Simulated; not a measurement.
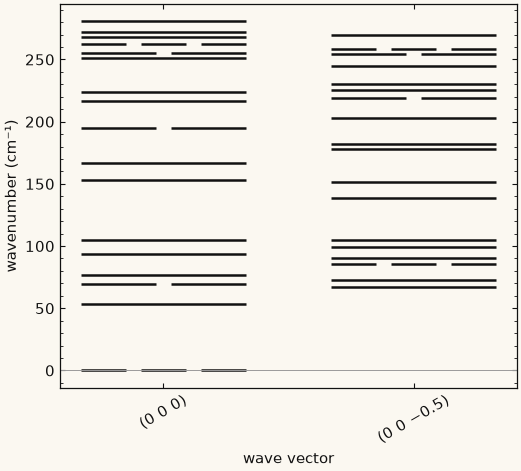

The plot gives the computed phonon frequencies at several wave vectors (in fractions of the reciprocal vectors of the given cell). Imaginary frequencies are drawn as negative.

Method: harmonic phonon frequencies at the irreducible points of a q mesh with atoms at rest in the given cell, q in fractions of the reciprocal cell vectors, no long-range term at q = 0, imaginary frequencies are negative, the first points where there are many; plane waves with PAW datasets. Level: PBE, no spin polarisation.

**For which of these solids was it computed?**
A. Al₄CoRu₃, P4/mmm (No. 123), 13.1 Å³/atom
B. BaTaO₃, Pm-3m (No. 221), 14.0 Å³/atom
C. Ge, Cmmm (No. 65), 24.5 Å³/atom

C, Ge: modes from 0.0 to 280.7 cm⁻¹. The others give: Al₄CoRu₃, modes from 0.0 to 371.7 cm⁻¹; BaTaO₃, modes from 0.0 to 679.8 cm⁻¹.

For Al₄CoRu₃, limits of the calculation: metal sensitive to the k mesh; no spin polarisation, a magnetic state may lie lower.

For BaTaO₃, limits of the calculation: levels loosely converged; metal sensitive to the k mesh; no spin polarisation, a magnetic state may lie lower.

For Ge, limits of the calculation: a crossing between the sampled k points may be missed.

Run times: 3 timed runs behind this (PBE phonon) took 6.3 to 44 min of wall time each, on 1 to 4 threads of Arm Neoverse V2 or Intel Xeon 6975P-C (Granite Rapids). Launch command of the longest: `dft run input.yaml --threads 1 --pin off --max-ram 2560MiB --backend cpu --events-out ev --progress --plain --runs-dir out`. The hosts were shared with other jobs. The program was a development build.
